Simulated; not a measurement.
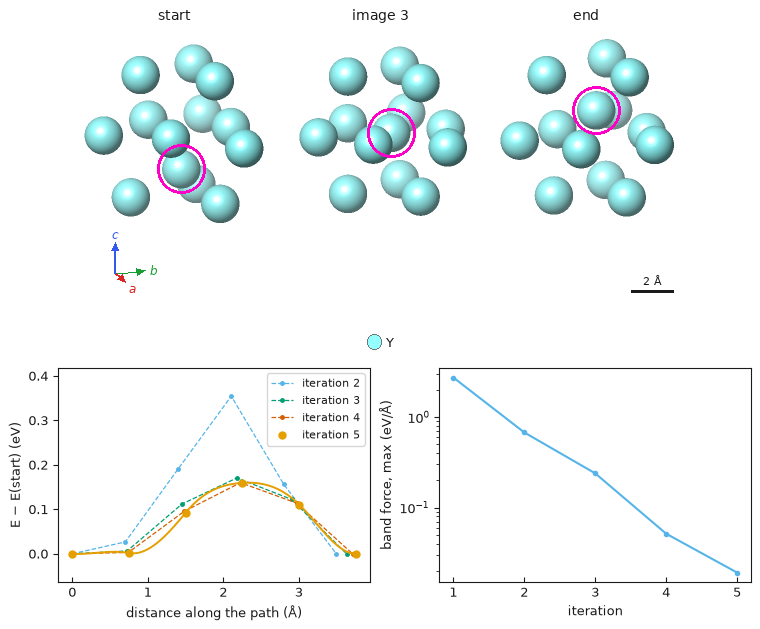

NEB run on Y with an interstitial Y (17 atoms in the cell). Images are numbered from 0 (start) to 5 (end). The plot follows the band through its iterations. Style: spheres-only. Shown: the atoms within 5.0 Å of the middle of the path, slightly off an axis. The moving atom is ringed, with any periodic copies.

Theory: DFT PBEsol, scalar-relativistic, plane waves, PAW. Settings: plane-wave cutoff 420 eV; k-point mesh 3 × 3 × 2; Gaussian smearing 0.1 eV; 4 movable images; no climbing image; force threshold 0.05 eV/Å; iteration limit 50.

### Judge this run.

The run is converged, with reservations. The band converged in 5 iterations. The largest component of the band force went from 2.7 to 0.019 eV/Å. No image climbed, so unless symmetry puts the highest image on the saddle point, the true maximum along this path can be higher. The first iteration put the highest image at 1.777 eV. The barrier is about 0.159 eV in both directions, with image 3 at the top; the ends have the same energy.

Limits of the set-up: the periodic images lie only 6.3 Å apart, so the values are limited by the cell's size.

Cost: 3.9 min on 4 threads of AMD EPYC 7B13 (Zen 3) (shared host), peak memory 3.4 GiB.
